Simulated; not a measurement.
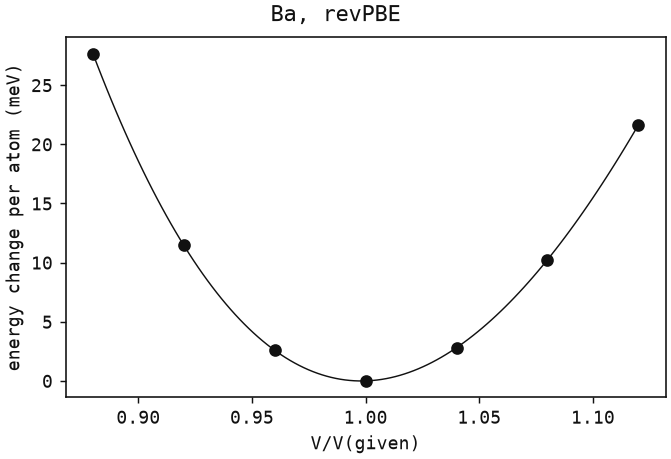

Plotted: energy change per atom against V/V(given) for Ba, space group Im-3m (No. 229).

Cell as given: a = 4.434 Å, b = 4.434 Å, c = 4.434 Å, α = 109.47°, β = 109.47°, γ = 109.47°; 1 atom.

Method: plane-wave DFT, scalar-relativistic PAW made under PBE with cores redone for the functional, no dispersion; the given relaxed cell is scaled uniformly, energy at zero smearing counts from the unscaled cell, pressure at the given Fermi-Dirac smearing is positive in compression. Level: revPBE, no spin polarisation.

wave cutoff 420 eV; smearing width 0.1 eV; k mesh 14×14×14.

V(given) is 67.11 Å³/atom.

How stiff is the solid, and where is its volume at rest?

A third-order Birch–Murnaghan fit gives V0 = 66.98 Å³/atom, B0 = 8.08 GPa.

The computed values:

```json
{"V/V(given)": "0.88", "energy change per atom (meV)": "27.68"}
{"V/V(given)": "0.92", "energy change per atom (meV)": "11.46"}
{"V/V(given)": "0.96", "energy change per atom (meV)": "2.59"}
{"V/V(given)": "1.00", "energy change per atom (meV)": "0.00"}
{"V/V(given)": "1.04", "energy change per atom (meV)": "2.81"}
{"V/V(given)": "1.08", "energy change per atom (meV)": "10.25"}
{"V/V(given)": "1.12", "energy change per atom (meV)": "21.64"}
```

Cost: 7 timed runs behind this (revPBE equation of state) needed 1.7 to 2.4 s of wall time each (median 2.1 s), on 4 threads (processor not recorded). The program was a development build.
